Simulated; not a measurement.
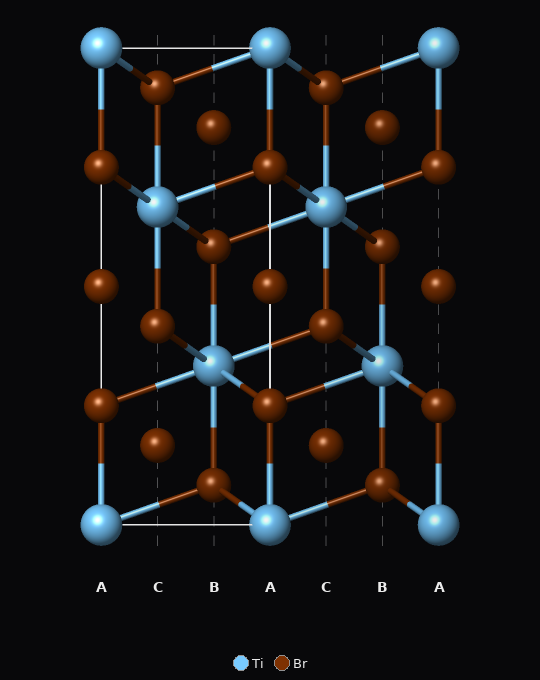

The picture looks along a close-packed row of the hexagonal mesh; [111] points upwards. The dashed lines mark the three columns A (0, 0), B (1/3, 2/3) and C (2/3, 1/3). The box is the hexagonal cell of the face-centred cubic lattice. The sequence starts with the first layer at or above the cell's origin.

The compound is TiBr3, taken as the geometry relaxed with DFT PBE, scalar-relativistic, plane waves, PAW; the starting structure was generated, so it need not be a known form of this composition.

**Read off the stacking sequence over one period.**

Ti(A) – Br(B) – Br(C) – Br(A) – Ti(B) – Br(C) – Br(A) – Br(B) – Ti(C) – Br(A) – Br(B) – Br(C) (twelve layers in 12.36 Å).

Run time: the PBE cell relaxation behind this (4 atoms in its input) took 63 s on one thread of Arm Neoverse V1, with a peak memory of 0.53 GiB. The host was shared with other jobs. The program was a development build.
